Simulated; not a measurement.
# MgO: what the fields show

The calculation's input:

```
crystal:
  lattice:
    - [6.5446806921, -0.0973990634, 0.0234071927]
    - [-1.6783452047, 2.8732744406, -0.023519801]
    - [0.0374481434, -0.0652781423, 10.3739007411]
  atoms:
    - { symbol: Mg, position: [-0.0077246027, 0.0076696072, -0.0040019494] }
    - { symbol: Mg, position: [0.1704185225, 0.6930714912, 0.2435497637] }
    - { symbol: Mg, position: [-0.010871873, 0.0096507774, 0.5040295092] }
    - { symbol: Mg, position: [0.3244225101, 0.3040902543, 0.7547182353] }
    - { symbol: O, position: [0.0100487698, 0.0269400834, 0.1960528879] }
    - { symbol: O, position: [0.1630362754, 0.6815462144, 0.4447524156] }
    - { symbol: O, position: [0.0169060788, 0.0329252558, 0.6940111314] }
    - { symbol: O, position: [0.33125822, 0.3368134273, 0.9383229162] }
    - { symbol: Mg, position: [0.4920417995, 0.0162878095, 0.0004598842] }
    - { symbol: Mg, position: [0.6504493419, 0.6088609833, 0.2537353674] }
    - { symbol: Mg, position: [0.4952220109, 0.0080089869, 0.5007311369] }
    - { symbol: Mg, position: [0.8391682372, 0.3477332464, 0.7514656932] }
    - { symbol: O, position: [0.489095493, -0.0226561558, 0.1892680237] }
    - { symbol: O, position: [0.6691643211, 0.638382829, 0.4346766636] }
    - { symbol: O, position: [0.5004939815, 0.0052685168, 0.6880998529] }
    - { symbol: O, position: [0.8475439762, 0.3423569525, 0.9354168812] }
kpoints:
  mp_grid: { grid: [6, 6, 2] }
hamiltonian:
  xc: pbesol
scf:
  occupations: { method: fermi_dirac, width: 0.05 }
relax:
  f_tol: 0.01
  cell: {}
  max_steps: 120
output:
  write_density: true
  write_potential: true
  elf: true
  volumetric_format: npy
```

The fields are those of the relaxed geometry.

Space group P6₃mc; started from the 4H polytype prototype, which need not be the ambient phase; changed on purpose from its base cell (shaken).

Level of theory: DFT, PBEsol, plane waves, PAW.

Core electrons are frozen (PAW), and the valence fields are smoothed inside the atomic spheres.

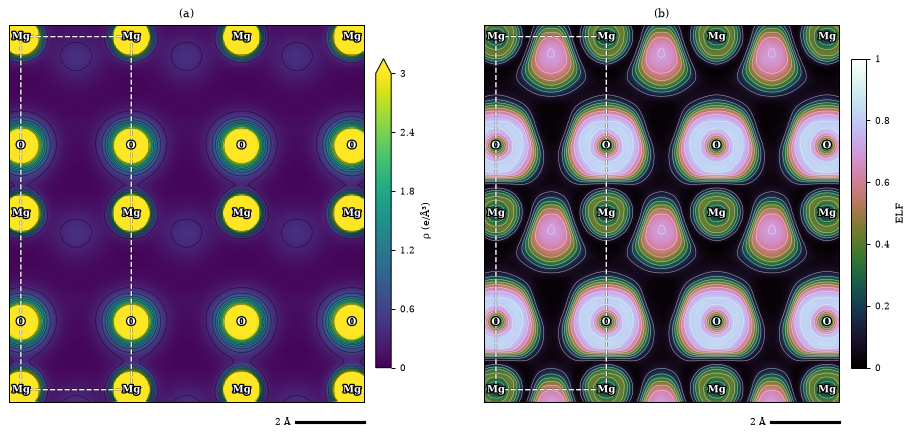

Figure 1. (a) valence electron density; (b) ELF on the (100) plane of the calculation cell.

Describe what can be read from this map.

Answer. The plane passes through Mg and O nuclei.
Atoms just off the plane (Mg, 0.9 Å away and O, 0.9 Å away) can leave unmarked features too.
Mg–O (1.99 Å): the density is about 0.43 e/Å³ at the midpoint; the ELF peaks at about 0.85 in the valence shell of O, 0.7 Å from its nucleus, and is about 0.35 at the midpoint: an ionic contact with no shared pair.
Between the atoms the lowest density in this plane is 0.04 e/Å³.

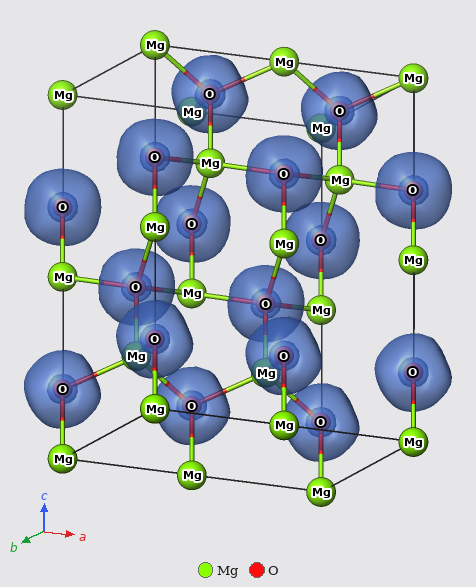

Figure 2. Isosurface of the ELF at 0.7 (blue), seen at an oblique angle. Only the valence region is drawn (cores and ρ < 0.01 e/Å³ removed). Sticks mark near contacts.

What do the ELF domains correspond to?

Answer. At this value the surface marks out eight regions wrapped around O (the valence shell of each), counted in one cell of 16 atoms. Regions shared between cells count once.


Mg–O (1.98 Å): the ELF peaks at about 0.85 in the valence shell of O, 0.7 Å from its nucleus, and is about 0.35 at the midpoint; an ionic contact with no shared pair.

Does the calculation make it a metal, or give it a gap?

Answer. It is gapped, with a Kohn–Sham gap of 3.5 eV on the k-point mesh (the band edges may lie off the mesh, which would make the gap smaller).

Cost: the PBEsol relaxation behind this (16 atoms in its input) needed 2 min of wall time on one NVIDIA H100 GPU, with 2 threads of AMD EPYC 7R13 (Zen 3). The host was shared, so the time is rough. The program was a development build.
